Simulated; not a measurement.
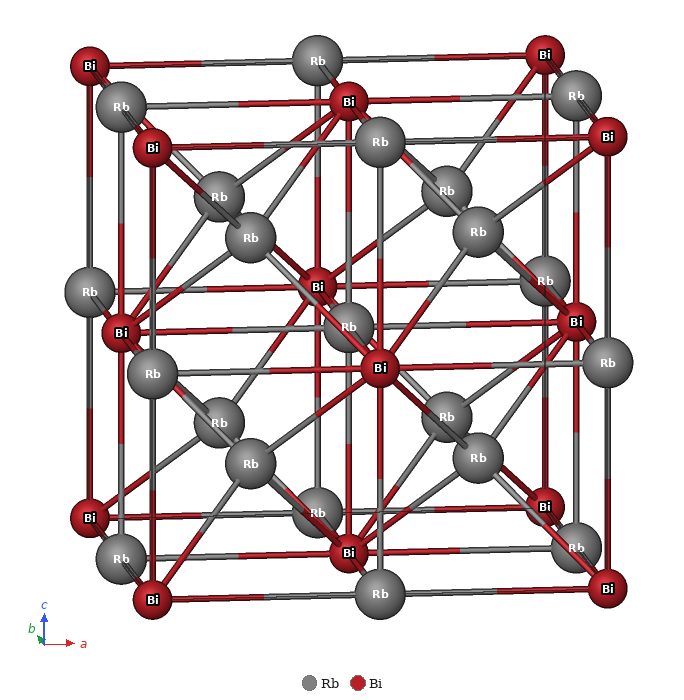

Crystal structure, ball-and-stick style, seen from a general direction. The edges of the conventional unit cell are marked.

Cell dimensions are a = 9.143 Å, b = 9.143 Å, c = 9.143 Å, α = 90.00°, β = 90.00°, γ = 90.00°.

The composition is Rb3Bi.

**Which of the Bravais lattices applies?**

Face-centred cubic.

**What space-group symmetry does the structure have?**

Fm-3m (No. 225), with Rb on 4b, Rb on 8c and Bi on 4a.

**What structure family is shown?**

D0₃ (BiF₃ or Fe₃Al type).

**In how many dimensions do the bonds extend?**

The bonds build a three-dimensional framework.

Origin of the cell: a textbook structure type filled with these elements (whether it is the usual form wasn't checked). The geometry was optimised with DFT PBE, scalar-relativistic, plane waves, PAW.

Run time: the PBE cell relaxation behind this (4 atoms in its input) took 27 s on one thread of Intel Xeon 6975P-C (Granite Rapids), with a peak memory of 0.71 GiB. The host was shared, and the program was a development build.
